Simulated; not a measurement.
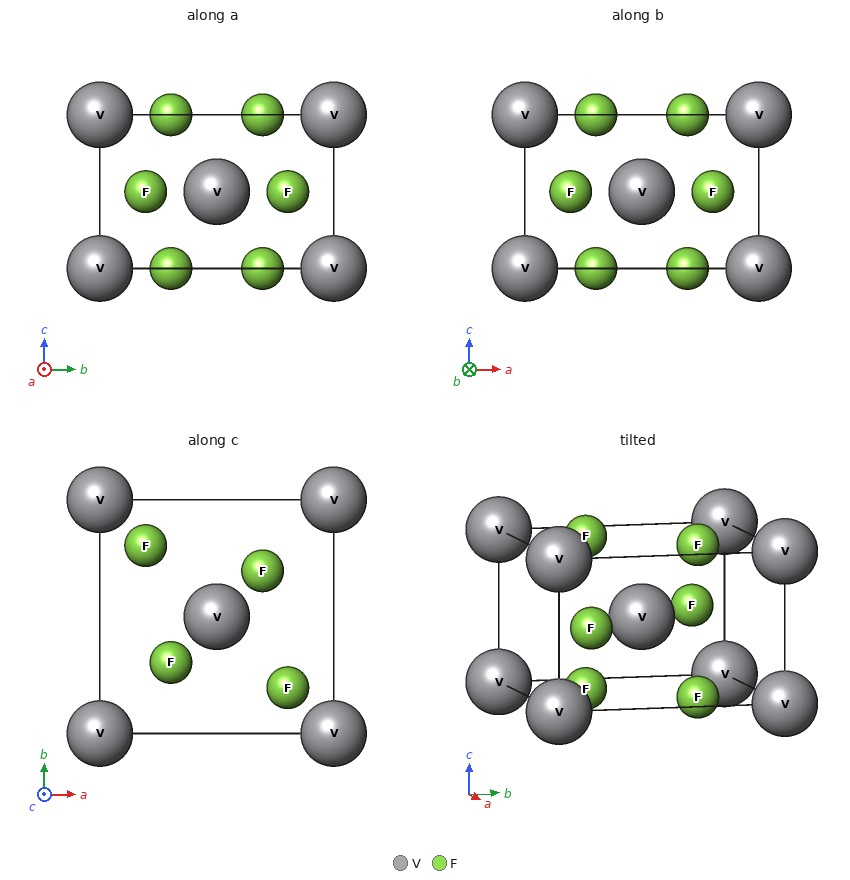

Spheres-only representation of a periodic structure, projected along the a axis, along the b axis, along the c axis and slightly off an axis. Lines trace the edges of the conventional unit cell.

Lattice parameters: a = 4.8172 Å, b = 4.8172 Å, c = 3.1666 Å, α = 90.000°, β = 90.000°, γ = 90.000°.

### Give the structure in the form of a CIF in P1 with every atom of the cell, with free fractional coordinates to two decimals.

```cif
data_structure
_symmetry_space_group_name_H-M 'P 1'
_symmetry_Int_Tables_number 1
_cell_length_a 4.8172
_cell_length_b 4.8172
_cell_length_c 3.1666
_cell_angle_alpha 90.000
_cell_angle_beta 90.000
_cell_angle_gamma 90.000
_cell_volume 73.48
loop_
_atom_site_label
_atom_site_type_symbol
_atom_site_fract_x
_atom_site_fract_y
_atom_site_fract_z
_atom_site_occupancy
V1 V 0.00 0.00 0.00 1
V2 V 0.50 0.50 0.50 1
F1 F 0.30 0.30 0.00 1
F2 F 0.70 0.70 0.00 1
F3 F 0.80 0.20 0.50 1
F4 F 0.20 0.80 0.50 1
```

What is drawn is a generated cell, made by putting these elements into a known structure type (the compound may or may not exist in this form); it hasn't been relaxed. It was run through an electronic-structure code as a DFT input.

The run behind this (6 atoms in its input) took 35 s on one thread (processor not recorded). The program was a development build.
